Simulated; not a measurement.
# Calculations on HfC

Part 1: Vibrations

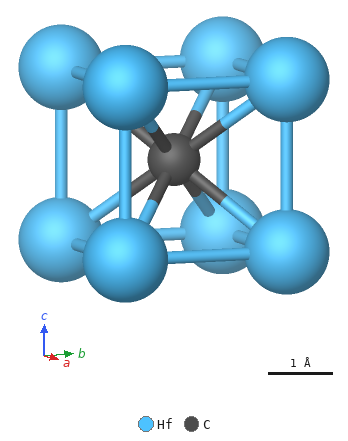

Phonons of a crystal of HfC (a generated structure) at a fixed volume, space group Pm-3m (No. 221), at the zone centre. A ball-and-stick model of the cell of the calculation, seen slightly off an axis.

Theory: DFT PBEsol, scalar-relativistic, plane waves, PAW. (plane-wave cutoff 420 eV; k-point mesh 16 × 16 × 16; occupations fermi dirac; smearing width 0.15 eV; no spin polarisation)

The frequencies depend somewhat on the k-mesh and the smearing.

Question: List the optical modes.

Answer: The calculation's cell holds 2 atoms, so there are 3 optical modes, in 1 level. The optical modes span T₁u. No level is unstable.

```json
{"level": "1", "symmetry": "T₁u", "frequency (cm⁻¹)": "344", "activity": "infrared-active"}
```

In this calculation the crystal has no gap, so free carriers would screen its infrared response.

The modes drawn as arrows (one member of each degenerate set):

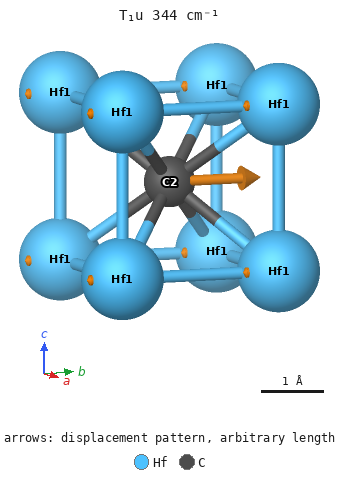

Part 2: Softest mode

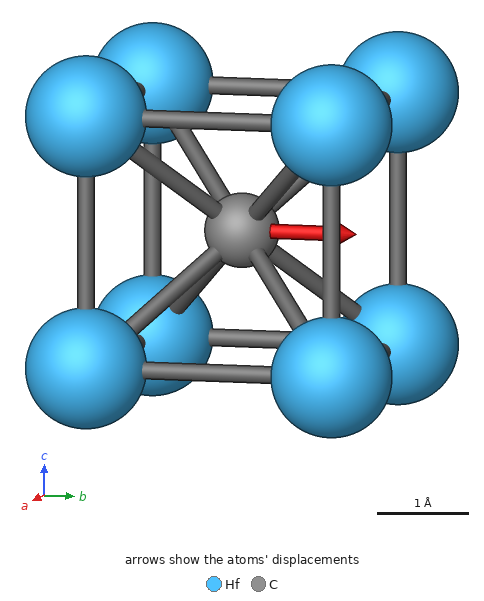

The lowest optical mode of solid HfC (a generated structure) at a fixed volume, space group Pm-3m (No. 221), at the zone centre. Displacements are drawn as red arrows; their common scale and sign are arbitrary. Style: ball-and-stick. Shown: the cell of the calculation, slightly off an axis.

Computed with DFT LDA, scalar-relativistic, plane waves, PAW.

Input file:
```yaml
crystal:
  lattice:
    - [2.805, 0.0, 0.0]
    - [0.0, 2.805, 0.0]
    - [0.0, 0.0, 2.805]
  atoms:
    - { symbol: Hf, position: [0.0, 0.0, 0.0] }
    - { symbol: C, position: [0.5, 0.5, 0.5] }
basis:
  ecutwfc: 420
kpoints:
  mp_grid: { grid: [14, 14, 14] }
hamiltonian:
  xc: lda
scf:
  occupations: { method: fermi_dirac, width: 0.15 }
output:
  eigenvalues: true
phonons:
  method: dfpt
  eigenvectors: true
```

Launched with:
```bash
dft run input.yaml --threads 1 --pin off --max-ram 1228MiB --backend cpu --events-out ev --progress --plain --runs-dir out
```

The frequencies depend somewhat on the k-mesh and the smearing.

Is the structure stable against all modes at this point?

Yes: this softest mode has a real frequency, and so have all others here. That speaks for this wave vector alone: the rest of the zone isn't judged here. This is the T₁u mode (triply degenerate; one member of the set is drawn) at 242 cm⁻¹, the only optical level, infrared-active by symmetry. The C sublattice moves against the Hf sublattice, along b; the kinetic energy is shared as C 94 %, Hf 6 %. In this calculation the crystal has no gap, so free carriers would screen its infrared response.

Part 3: Softest mode

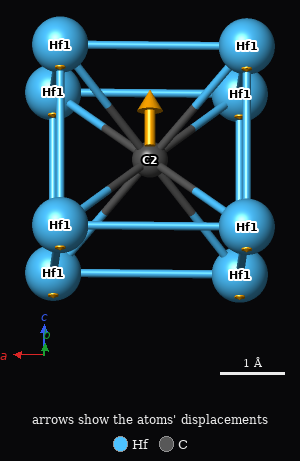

The lowest optical mode of solid HfC (a generated structure) at a fixed volume, space group Pm-3m (No. 221), at the zone centre. The orange arrows give the relative displacements of the atoms. A ball-and-stick model of the cell of the calculation, seen from a free direction.

Theory: DFT PBEsol, scalar-relativistic, plane waves, PAW.

Input file:
```yaml
crystal:
  lattice:
    - [2.921, 0.0, 0.0]
    - [0.0, 2.921, 0.0]
    - [0.0, 0.0, 2.921]
  atoms:
    - { symbol: Hf, position: [0.0, 0.0, 0.0] }
    - { symbol: C, position: [0.5, 0.5, 0.5] }
basis:
  ecutwfc: 420
kpoints:
  mp_grid: { grid: [14, 14, 14] }
hamiltonian:
  xc: pbesol
scf:
  occupations: { method: fermi_dirac, width: 0.15 }
output:
  eigenvalues: true
phonons:
  method: dfpt
  eigenvectors: true
```

Launched with:
```bash
dft run input.yaml --threads 1 --pin off --max-ram 1228MiB --backend cpu --events-out ev --progress --plain --runs-dir out
```

The frequencies depend somewhat on the k-mesh and the smearing.

Q: Is the structure stable against all modes at this point?

A: Yes: this softest mode has a real frequency, and so have all others here. That speaks for this wave vector alone: the rest of the zone isn't judged here. This is the T₁u mode (triply degenerate; one member of the set is drawn) at 43 cm⁻¹, the only optical level, infrared-active by symmetry. The C sublattice moves against the Hf sublattice, along c; the kinetic energy is shared as C 94 %, Hf 6 %. In this calculation the crystal has no gap, so free carriers would screen its infrared response.

Wall-clock times: LDA phonon run, 60 s; PBEsol phonon run (2 runs), 68 to 84 s each. They ran on one thread of Arm Neoverse N1. This isn't a like-for-like benchmark. The hosts were shared with other jobs. The program was a development build.
